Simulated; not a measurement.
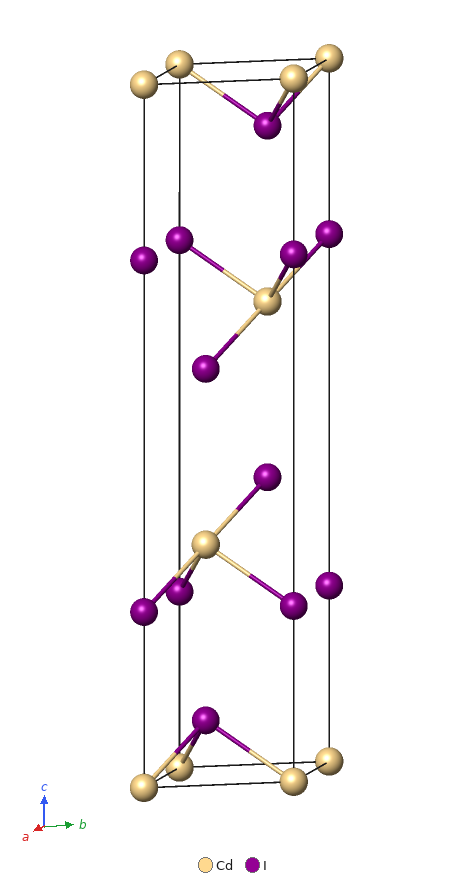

Structure drawing (ball-and-stick), viewed slightly off an axis. Atoms at the boundary of the conventional unit cell (the box) are drawn once for each face, edge or corner they touch. Cell: a = 4.30 Å, b = 4.30 Å, c = 19.51 Å, α = 90.00°, β = 90.00°, γ = 120.00°.

The geometry is that of a generated cell, made by putting these elements into a known structure type (the compound may or may not exist in this form), without relaxation. It was run through an electronic-structure code as a DFT input.

State composition, symmetry and coordination.

Formula: CdI2. Space group: R-3m (No. 166). Lattice: rhombohedral (trigonal R). It belongs to the family called cadmium chloride (CdCl₂) type. Atoms per cell: 9 (3 Cd, 6 I). Cd bonds to six I in an octahedral arrangement at about 3.0 Å. Each I atom has three Cd in a trigonal pyramidal arrangement at about 3.0 Å around it. The contacts within bonding distance build CdI2 layers parallel to (001).

The numbers come from DFT, PAW plane waves, PBE, spin-orbit, using wavefunction cutoff 420 eV, k-points about 0.25 Å⁻¹ apart, Gaussian smearing of 0.019 eV, no moments seeded, so the run stays non-magnetic, spinor wavefunctions.

How large a gap does the method give, if there is one?

A semiconductor at this level, with a gap of 1.91 eV on the k-mesh.

How charged are the atoms, by the Bader scheme?

Cd +0.77 e; I -0.39 e.

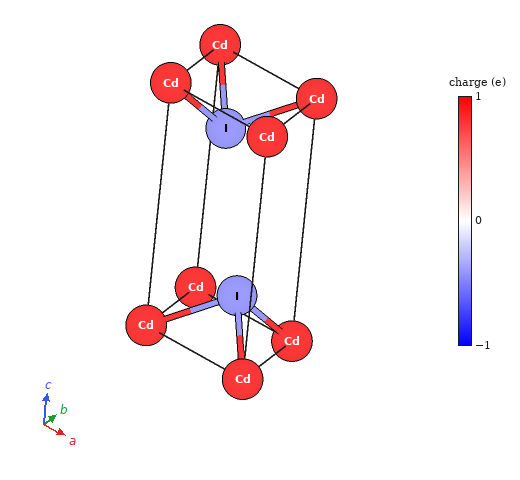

The atoms coloured by those charges. The run's cell of 3 atoms is drawn, so axes and origin can differ from the first picture.

Is the structure in equilibrium?

No. The largest force is 0.34 eV/Å, on I. The pressure is 2.9 GPa, so the cell would expand.

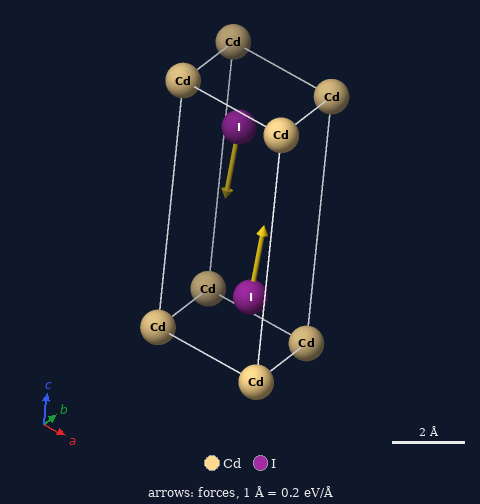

The forces as arrows. The run's cell of 3 atoms is drawn, so axes and origin can differ from the first picture.

Time and hardware: the run behind this (3 atoms in its input) took 81 s (wall time) on 2 threads (processor not recorded). The program was a development build.
